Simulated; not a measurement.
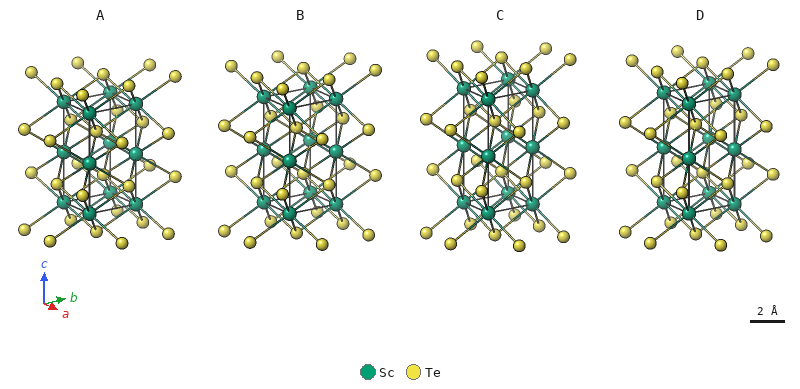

4 geometries from one relaxation of a crystal of ScTe (built on the NiAs type), in shuffled order. The picture is a ball-and-stick view of the cell of the calculation, seen slightly off an axis.

Level of theory: DFT PBE, scalar-relativistic, plane waves, PAW. (plane-wave cutoff 420 eV; k-point mesh 10 × 10 × 6; occupations gaussian; smearing width 0.05 eV; no spin polarisation; cell and atoms relaxed; force threshold 0.01 eV/Å; at most 60 steps)

Put them in the order of the run, from the start to the converged end.

A, B, D, C. They are steps 0, 1, 2, 8, at +0.309 eV per cell of the calculation, +0.131 eV per cell of the calculation, +36.5 meV per cell of the calculation relative to the last. The energy falls by 0.309 eV per cell of the calculation in 6 accepted moves (8 points after the start). All forces vanish by symmetry, so only the cell relaxes. Pressure: 3.83 GPa at the start and 0.00 GPa at the end. The SCF was repeated twice at an unchanged geometry on a basis and grid sized afresh for the cell, which shifted the energy by 2.0 meV per cell of the calculation at most. No atom moves by more than 0.005 Å relative to the cell. The volume changes by +3.1 %, with a = b 4.361 → 4.157 Å (−4.7 %), c 6.078 → 6.896 Å (+13.5 %). Among the contacts that change: Sc–Sc 3.039 → 3.448 Å, Sc–Te 2.941 → 2.955 Å. Bond angles that change, for instance: Sc–Te–Sc 62.2° → 71.4°, Te–Sc–Te 84.3° → 90.6°, Te–Sc–Te 95.7° → 89.4°. The space group stays P6_3/mmc (No. 194). Cost: 70 s on 2 threads of Intel(R) Xeon(R) Platinum 8259CL CPU @ 2.50GHz (Skylake/Cascade Lake), with other jobs on the host, peak memory 0.55 GiB.
